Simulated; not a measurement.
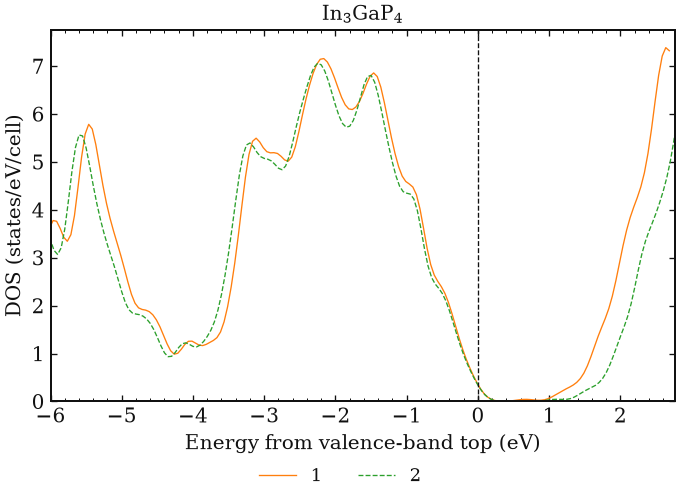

Total densities of states of In₃GaP₄, space group Cm (No. 8), 8 atoms in the cell, by two methods on the same cell. The curves are built from the levels of the k mesh with Gaussians 0.3 eV wide, which also blur the band edges. Each is counted from its own valence-band top.

Q: Which curve is which? The methods: PBE, r2SCAN.

A: 1 is PBE; 2 is r2SCAN. PBE gives a gap of 0.67 eV and r2SCAN gives a gap of 1.09 eV.

Settings. PBE: DFT, PBE, plane waves, PAW, no spin polarisation, 6×6×4 k mesh, 420 eV cutoff. r2SCAN: DFT, r2SCAN, plane waves, PAW, no spin polarisation, 6×6×4 k mesh, 500 eV cutoff.

Timing: of two timed runs behind this (inputs of 8 atoms), the shorter took 12 s of wall time and the longer 16 s, on 4 threads of Intel Xeon Platinum 8488C (Sapphire Rapids). The hosts were shared, and the program was a development build.
